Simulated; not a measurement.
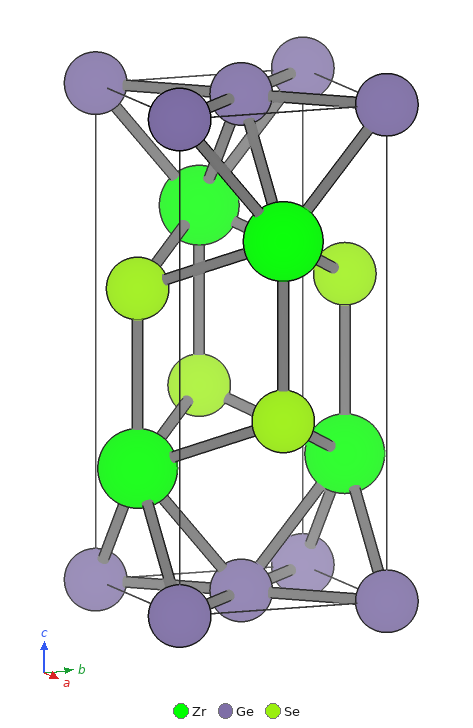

This ball-and-stick model is shown slightly off an axis. The wireframe shows the conventional unit cell. Cell: a = 3.72 Å, b = 3.72 Å, c = 8.38 Å, α = 90.00°, β = 90.00°, γ = 90.00°.

The cell started as a structure type known for this compound. Earlier steps of the study may have refined or changed the cell and positions. It was run through an electronic-structure code as a DFT input.

Question: What is this?

Answer: The solid is ZrGeSe. Its lattice is primitive tetragonal, its space group P4/nmm (No. 129). Type of structure: PbFCl type. There are 6 atoms in the cell: 2 Zr, 2 Ge, 2 Se. Each Zr atom is coordinated by five Se and four Ge (about 2.8 to 3.0 Å to Se, 2.9 Å to Ge). Each Ge has four Zr and four Ge (about 2.9 Å to Zr, 2.6 Å to Ge). The coordination shell of Se holds five Zr at about 2.8 to 3.0 Å. Some metal-metal contacts may not be counted. The bonds build a three-dimensional framework.

Calculation details: unnamed code, DFT r2SCAN, scalar-relativistic, plane waves, PAW; a kinetic-energy cutoff of 500 eV, an 8×8×4 k-point grid, Gaussian smearing of 0.05 eV, no spin polarisation.

Question: Metal or not?

Answer: No gap: in this calculation bands cross the Fermi level.

Question: What charge does Bader's analysis assign to each element?

Answer: Zr +1.74 e; Ge -0.62 e; Se -1.12 e.

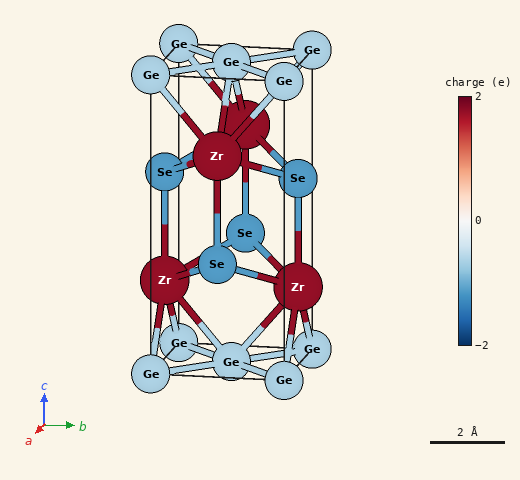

The atoms coloured by those charges. The run's cell of 6 atoms is drawn.

Question: Is the structure in equilibrium?

Answer: Yes. The largest force is 0.01 eV/Å. The pressure is 0.0 GPa, close to zero.

Time and hardware: the r2SCAN single point behind this (6 atoms in its input) took 42 s of wall time on 4 threads of Arm Neoverse V2, with a peak memory of 1.2 GiB. Command: `dft run input.yaml --threads 4 --pin off --max-ram 7168MiB --backend cpu --events-out ev --progress --plain --runs-dir out`. The host was shared, so the time is rough. The program was a development build.
